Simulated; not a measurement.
System: TmInAg₂ (defect cell), 4 atoms in the cell.

```cif
data_structure
_symmetry_space_group_name_H-M 'P 1'
_symmetry_Int_Tables_number 1
_cell_length_a 4.7483
_cell_length_b 4.9832
_cell_length_c 4.8322
_cell_angle_alpha 60.826
_cell_angle_beta 63.492
_cell_angle_gamma 58.584
_cell_volume 82.31
loop_
_atom_site_label
_atom_site_type_symbol
_atom_site_fract_x
_atom_site_fract_y
_atom_site_fract_z
_atom_site_occupancy
Tm1 Tm 0.50343 0.54190 0.49801 1
Ag1 Ag 0.24815 0.23697 0.27586 1
In1 In 0.73583 0.76144 0.77680 1
Ag2 Ag 0.98152 0.02201 0.99395 1
```

Computed with an electronic-structure code: DFT with PBE, PAW plane waves, Ueff = 3.17 eV on Tm f, no spin polarisation, 5×5×5 k mesh, 420 eV cutoff, Fermi-Dirac smearing of 0.1 eV.

What Bader charges does it give?

The Bader charges are Tm +1.20 e, In −0.18 e and Ag from −0.55 to −0.48 e. Summed over the cell, Tm gives up most (1.2 e) and Ag takes most (1.0 e). In has the largest basins, 22.7 Å³ on average, and Tm the smallest, 16.4 Å³.

The open f shell carries no moment in this run, so this isn't likely the ground state. This magnetic state lies 290 meV an atom above the lowest one found. The atoms aren't at rest in this cell (largest force 1.4 eV/Å), so the relaxed material can differ. Spin-orbit coupling is left out, which matters for Tm.

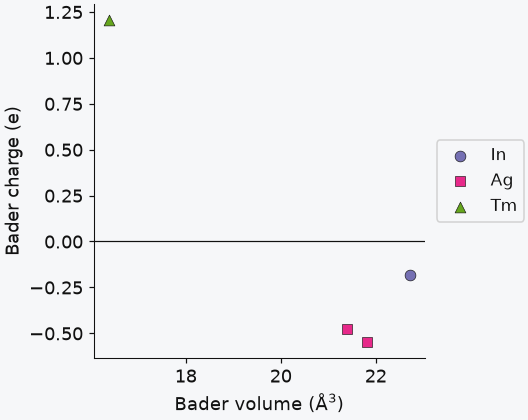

Bader charges of the atoms (positive: electrons lost), against the volumes of their basins.

Run time: the run behind this (4 atoms in its input) took 5.3 min on one thread (processor not recorded). The program was a development build.
